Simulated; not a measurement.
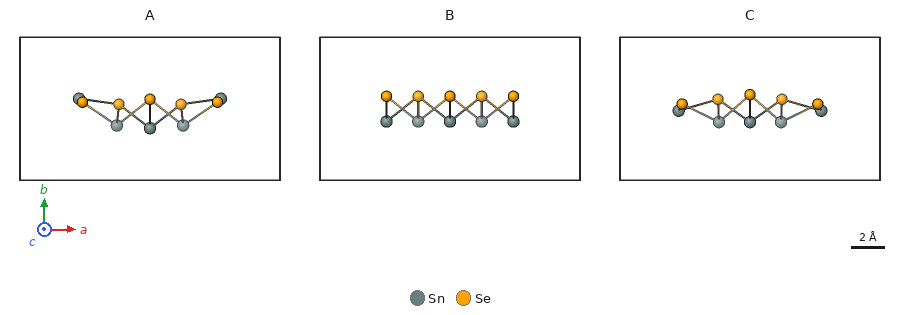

3 geometries from one relaxation of a wire of composition SnSe, in shuffled order. A ball-and-stick model of the cell of the calculation, with the vacuum cut short, seen along the c axis.

Case: armchair ribbon, 5 formula units a period.

The calculation used an electronic-structure code, DFT PBE, scalar-relativistic, plane waves, PAW. (plane-wave cutoff 420 eV; k-point mesh 1 × 1 × 5; occupations gaussian; smearing width 0.05 eV; no spin polarisation; cell relaxed at fixed a, b, alpha, beta, gamma; force threshold 0.02 eV/Å; at most 45 steps)

Put them in the order of the run, from the start to the converged end.

Answer. B, C, A. They are steps 0, 7, 20, at +0.751 eV per cell of the calculation, +0.224 eV per cell of the calculation relative to the last. Over 19 accepted moves (20 points after the start) the energy falls by 0.751 eV per cell of the calculation. Largest force component: 0.9 eV/Å at the start, 0.015 eV/Å at the end. The SCF was repeated once at an unchanged geometry on a basis and grid sized afresh for the cell, which shifted the energy by 0.5 meV per cell of the calculation at most. The largest moves relative to the centre of the atoms, 1.48 Å, are those of Sn atoms. Largest moves by element: Sn 1.48 Å, Se 0.50 Å. Along the periodic axis the drawn cell goes c 6.780 → 6.709 Å (−1.0 %). Some distances before and after: Se–Sn 2.743 → 2.546 Å, Se–Sn 2.743 → 2.670 Å, Se–Sn 2.743 → 2.772 Å, Se–Sn 2.743 → 2.717 Å. Among the angles between lasting bonds that change: Sn–Se–Sn 91.0° → 122.5°, Sn–Se–Sn 91.0° → 113.4°, Sn–Se–Sn 91.0° → 109.9°. Cost: 3.5 min on 4 threads of Arm Neoverse V2, with other jobs on the host, peak memory 1.8 GiB.
